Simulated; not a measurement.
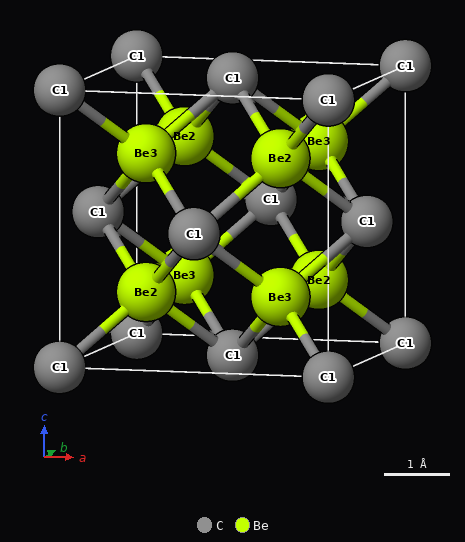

Figure 1. The input geometry (ball-and-stick view of the cell 4 times as large as that of the calculation, set on its symmetry axes, seen slightly off an axis; atoms are numbered from 1 in the order of the input). An atom can appear more than once, as a periodic image.

Wannier-function calculation of Be$_{2}$C

The run: Wannier-function calculation of Be$_{2}$C (Fm-3m, 3 atoms in the cell). Method and program: maximally localised Wannier functions of PBE bands, plane waves, PAW, no spin polarisation.

The structure was built on a prototype by a generator. The geometry comes from this level: r2SCAN. It belongs to a series of runs on one base structure; here: anion s p. Figures and captions count atoms from 1; the log counts them from 0 in places.

### The program's output
```
scf.n_extra_bands = 6 over 4 filled bands (N_el = 8.0): the run solves 10 bands
Engine: dft, aarch64-unknown-linux-gnu
Pseudopotentials: kind: paw
Pseudopotential: C, paw, valence charge 4, recommended cutoff 420 eV (normal), C.paw
Pseudopotential: Be, paw, valence charge 2, recommended cutoff 420 eV (normal), Be.paw
Functional definition: PBE
  parameter kappa = 0.804
  parameter beta = 0.06672455060314922
  exchange = pbe_x(kappa = kappa, mu = beta*pi^2/3)
  correlation = pbe_c(beta = beta)
Crystal: 3 atoms, lattice volume = 20.169 Å³
Basis set: ecut = 420 eV, 411 PW (Γ)
Bands: 10, of which v1, the nominal top of the filled ones, is band 4 counted from 1 (3 counted from 0)
Symmetry: 48 space group operations
Space group: Fm-3m (ITA 225), of the structure as read, at distance tolerance 2.7e-5 Å
k-points: 29 of 512
Non-local potential: C, projectors of the file, l = 0: 2, l = 1: 2, l = 2: 1
Non-local potential: Be, projectors of the file, l = 0: 2, l = 1: 2, l = 2: 1
PAW form: soft (Blöchl's): semilocal exchange-correlation on the pseudo side does not see the compensation charge
PAW one-centre angular grid: C, 110 points (default); XC on 64 Gauss nodes
PAW one-centre angular grid: Be, 110 points (default); XC on 64 Gauss nodes
Initial density: superposition of atomic densities (neutral atoms: chi_scale 0, normalization atom), corrected by the library's trained network
Initial wavefunctions: pseudopotential atomic-orbital guess
Functional: x = pbe(κ = 0.804, μ = 0.2195149727645171), c = pbe(β = 0.06672455060314922)
SCF iter   1: F=—  HF=-437.171238 eV  |F-HF|=—  |Δ(HF+E_count)|=         —  Δρ=6.49e-4  dr2=1.48e-5  ethr=1.77e-3  ⟨swp⟩=4.3  Hψ=1724  notcnv=0  defer=85
preconditioner: auto → none  [insulator: Δε(μ)=1.172 eV  Ē_g=15.944 eV  n_scr=0 (ndim 8)  ℏωp=23.4 eV  f_vac=0.000  ε∞_Penn≈3.2]
SCF iter   2: F=—  HF=-437.171481 eV  |F-HF|=—  |Δ(HF+E_count)|=   2.43e-4  Δρ=3.34e-4  dr2=4.78e-6  ethr=1.85e-7  ⟨swp⟩=2.2  Hψ=683  notcnv=0  defer=111
SCF iter   3: F=—  HF=-437.171493 eV  |F-HF|=—  |Δ(HF+E_count)|=   1.18e-5  Δρ=1.42e-4  dr2=4.52e-6  ethr=5.98e-8  ⟨swp⟩=2.0  Hψ=363  notcnv=0  defer=115
SCF iter   4: F=—  HF=-437.171492 eV  |F-HF|=—  |Δ(HF+E_count)|=   1.37e-6  Δρ=3.05e-5  dr2=2.01e-7  ethr=5.64e-8  ⟨swp⟩=2.0  Hψ=327  notcnv=0  defer=114
iter 5 did not close the SCF: its close was put off for the readings that it lacked (scf_convergence_deferred on its scf_iter line)
SCF iter   5: F=-437.171492 eV  HF=-437.171492 eV  |F-HF|=2.52e-9  |Δ(HF+E_count)|=   4.86e-8  Δρ=4.95e-6  dr2=4.65e-9  ethr=2.51e-9  ⟨swp⟩=2.3  Hψ=342  notcnv=0  defer=114
SCF iter   6: F=-437.171492 eV  HF=-437.171492 eV  |F-HF|=9.70e-11  |Δ(HF+E_count)|=  7.27e-10  Δρ=9.28e-7  dr2=1.68e-10  ethr=5.81e-11  ⟨swp⟩=5.5  Hψ=1499  notcnv=0
SCF 1 converged in 6 iterations: F = -437.171492 eV  dr2 = 1.68e-10
  greatest PAW one-centre occupation: 0.622 electrons in one spin orbital (limit 2), on the C atom at site 0 (counted from 0), in its partial waves of l = 0
NSCF: frozen V_eff on 62 k-points
NSCF: frozen V_eff on 11 k-points
the Wannier pass solved 11 of the 64 points of its mesh, and has the states at the others by symmetry: states obtained by the crystal's operations at points that were solved too leave a residual of 3.19e-13 eV (read by the count's bands and the next), within 6.67e-6 eV
SCF converged after 6 iterations
Free energy (F): -437.171492 eV
Harris-Foulkes:  -437.171492 eV  (|F-HF|=9.70e-11)
Internal energy: -437.171492 eV  (E = F + TS)
E sigma→0 (E₀):  -437.171492 eV
Fermi energy:    9.651575 eV
--- Per-component energies (eV) ---
  E_band       = 25.574313
  E_kinetic    = 135.609019
  E_local      = -87.087519  (includes V_loc(G=0)·N_el)
  E_nonlocal   = 35.347085
  E_hartree    = 27.393016
  E_xc         = -89.397970
  E_vxc        = -103.569595  (∫ρ·V_xc dr)
  E_paw        = -218.400985  (= ΣΔE_a)
  E_vpaw       = -9.510831  (= ΣTr[D̂ρ^β])
  E_aug_tail   = 0.000007  (compensation charges beyond the density's cutoff)
  E_ewald      = -240.634145
  E_smearing   = -0.000000  (= −TS)
  E_closure    = 0.000000  (closes the sum)
  Σ components = -437.171492   (vs F -437.171492, Δ=0.00e0)
--- Band table (eV; the first three rows and the last of 29) ---
  k-point 0: bands = ["-5.4214", "9.6516", "9.6516", "9.6516", "13.7985", "13.7985", "13.7985", "16.4617", "22.8720", "22.8720"]
  k-point 1: bands = ["-5.1719", "7.7682", "9.2069", "9.2069", "14.4437", "14.4437", "14.9050", "17.0500", "21.4874", "21.4874"]
  k-point 2: bands = ["-4.4408", "4.8075", "8.4809", "8.4809", "15.1584", "15.1584", "15.8710", "18.3150", "20.9839", "20.9839"]
  k-point 28: bands = ["-1.4689", "3.3667", "3.7294", "3.7294", "15.3891", "17.8327", "19.2276", "19.2276", "24.1234", "24.1234"]
Wannier search: line search 1 of at most 3000: gauge-dependent spread (as the search counts it) 2.0157904 Å², largest recent change 1.3e-1 Å² and fall left 1.7e-4 Å² against conv_tol 1.0e-8 Å², 0 stops escaped
```

### File wannier.spreads.toml
```
omega_i_ang2 = 3.5132763535777585
omega_d_ang2 = 0.005360604910758071
omega_od_ang2 = 1.061920061480551
omega_total_ang2 = 4.580557019969067
least_projectability = 0.7955745325768746
b_vectors_match_mmn = true
n_iter = 30
converged = true
rejected_fitted_steps = 1

[[wannier]]
r = [0.30778056083350097, 0.30778067363066486, -0.3077806483164677]
spread = 1.1451389971056865

[[wannier]]
r = [0.30778048291290544, -0.3077803737160599, 0.3077807139958212]
spread = 1.1451392583722206

[[wannier]]
r = [-0.3077804938577087, -0.30778068475586656, -0.30778039269722857]
spread = 1.145139269481968

[[wannier]]
r = [-0.3077805739722014, 0.30778037959770327, 0.3077803554446944]
spread = 1.145139495009137

[[curvature_check]]
after_line_search = 8
omega_tilde_before_ang2 = 2.0155732268945967
krylov_steps = 30
lowest_ritz_value_ang2 = -2.330619535319608
residual_ang2 = 1.034279341191753e-10
settled = true
first_negative_step = 2
curvature_along_ang2 = -0.8046619635242923
angle_rad = 1.5707963267948966
omega_tilde_after_ang2 = 1.2589514041163765
outcome = "escaped"

[[curvature_check]]
after_line_search = 30
omega_tilde_before_ang2 = 1.067280666391309
krylov_steps = 37
lowest_ritz_value_ang2 = 0.08529859251830453
residual_ang2 = 3.8434802902690316e-10
settled = true
outcome = "no-negative-curvature"
```

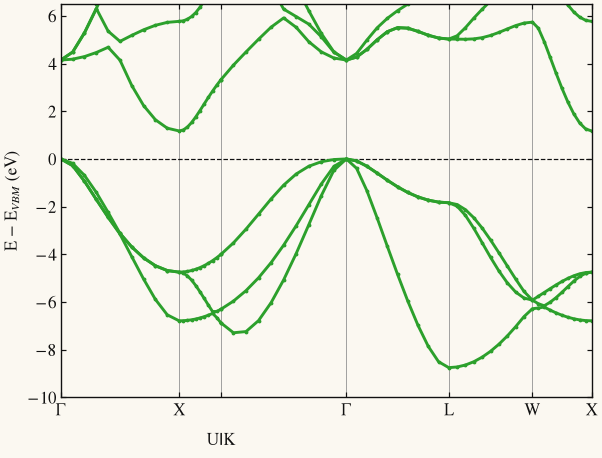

Figure 2. Band structure along Γ–X–U|K–Γ–L–W–X, with energies from the valence-band top. There is a gap of 1.17 eV on this path, indirect, from Γ to X.

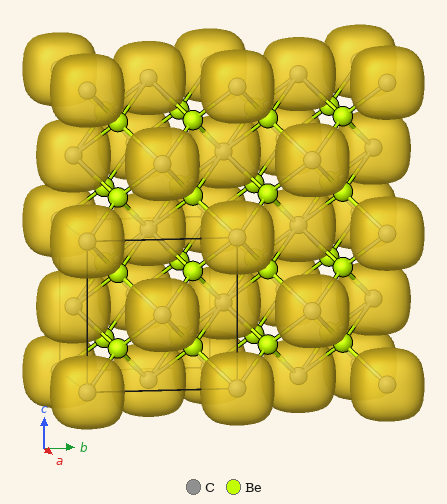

Figure 3. Isosurface of the valence charge density (pseudo) at 0.4 e/Å³ (yellow), seen slightly off an axis. Sticks mark near contacts. The outline is the cell set on symmetry axes. At this value the density breaks into separate islands; it holds about 60 % of the electrons treated as valence. On the grid the lowest density along these lines, outside the cores, is 0.52 e/Å³ (Be–C, 1.87 Å). In a PAW calculation such maps are meaningful between the atoms, not at the nuclei.

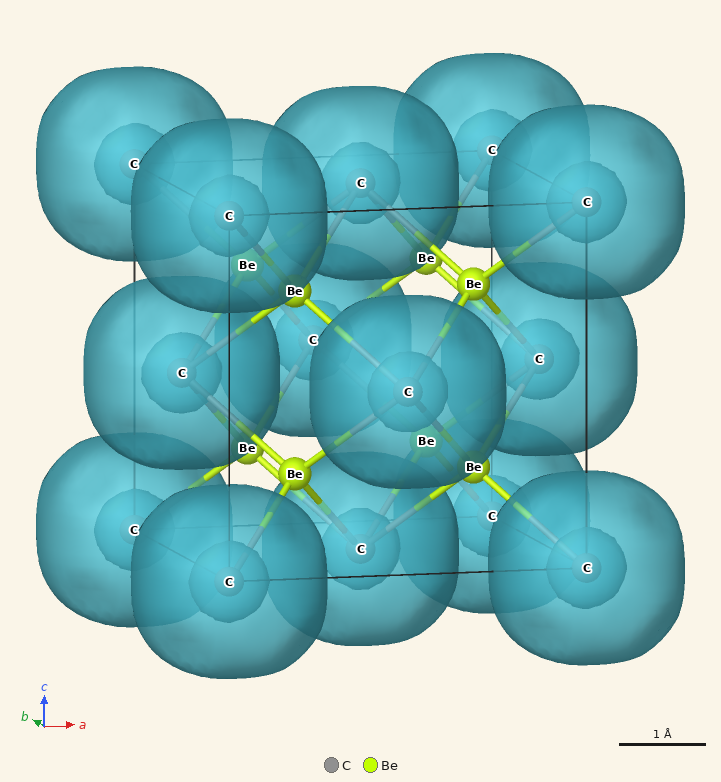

Figure 4. Isosurface of the ELF at 0.6 (cyan), seen slightly off an axis. Only the valence region is drawn (cores and ρ < 0.01 e/Å³ removed). Sticks mark near contacts. The outline is the cell set on symmetry axes. Values along some short contacts: Be–C (1.87 Å): the ELF is about 0.80 at the midpoint.

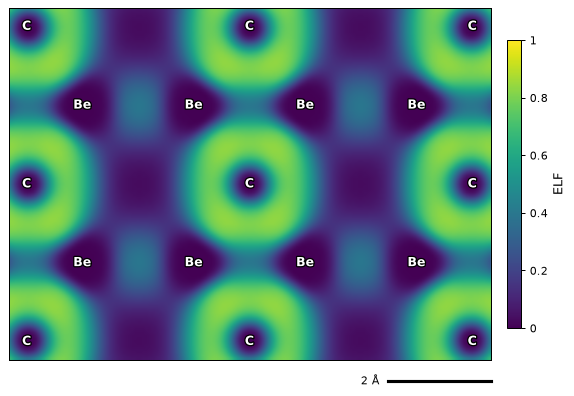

Figure 5. Electron localisation function on the (110) plane of the conventional cell. Atoms in the plane: C and Be. Be–C (1.87 Å): the ELF is about 0.85 at the midpoint.

The run was set up as follows.

### Input
```yaml
crystal:
  lattice:
    - [0.0, 2.1604856385, 2.1604856385]
    - [2.1604856385, 0.0, 2.1604856385]
    - [2.1604856385, 2.1604856385, 0.0]
  atoms:
    - { symbol: C, position: [0.0, 0.0, 0.0] }
    - { symbol: Be, position: [0.25, 0.25, 0.25] }
    - { symbol: Be, position: [0.75, 0.75, 0.75] }
kpoints:
  mp_grid: { grid: [8, 8, 8] }
  band_path:
    path:
      - [[0.0, 0.0, 0.0], [0.5, 6.780510054541e-35, 0.5], [0.625, 0.25, 0.625]]
      - [[0.375, 0.375, 0.75], [0.0, 0.0, 0.0], [0.5, 0.5, 0.5], [0.5, 0.25, 0.75], [0.5, 6.780510054541e-35, 0.5]]
    npoints: 10
hamiltonian:
  xc: pbe
scf:
  occupations: { method: fixed }
  n_extra_bands: 6
output:
  forces: false
  stress: false
  eigenvalues: true
  wannier:
    kmesh: [4, 4, 4]
    projections: [{ species: C, l: s, shell: 2 }, { species: C, l: p, shell: 2 }]
    minimise: true
    write_hr: true
    conv_tol: 1.0e-08
    max_iter: 3000
  write_density: true
  write_potential: true
  elf: true
  volumetric_format: npy
```

### File wannier.win
```
! dft wannier90 interface
! projections by site (counted from 0) and shell: 0 2S, 0 2P
! states of the run's bands (counted from 1): 1-4
! their least projectability: 0.7956
num_bands = 4
num_wann  = 4
num_iter  = 2000
conv_tol = 1e-8
conv_window = 5
guiding_centres = true
write_hr = true

begin unit_cell_cart
Ang
                      0.0             2.1604856385             2.1604856385
             2.1604856385                      0.0             2.1604856385
             2.1604856385             2.1604856385                      0.0
end unit_cell_cart

begin atoms_frac
C                        0.0                      0.0                      0.0
Be                      0.25                     0.25                     0.25
Be                      0.75                     0.75                     0.75
end atoms_frac

mp_grid = 4 4 4
```

Command:
```bash
dft run input.yaml --threads 4 --pin off --max-ram 3686MiB --backend cpu --events-out ev --progress --plain --runs-dir out
```

### Key numbers

- outcome: converged
- space group (tolerance 0.01 Å): Fm-3m (225)
- electrons treated: 8
- free energy: −437.1715 eV
- total spread of the Wannier functions: 4.581 Å²
- Fermi energy: 9.652 eV
- gap on the k-point mesh: 1.17 eV
- hardware: 4 threads of Arm Neoverse V1, 24 GiB of memory available, shared host
- wall time: 0.52 s (CPU time 1.4 s)
- peak memory: 0.24 GiB
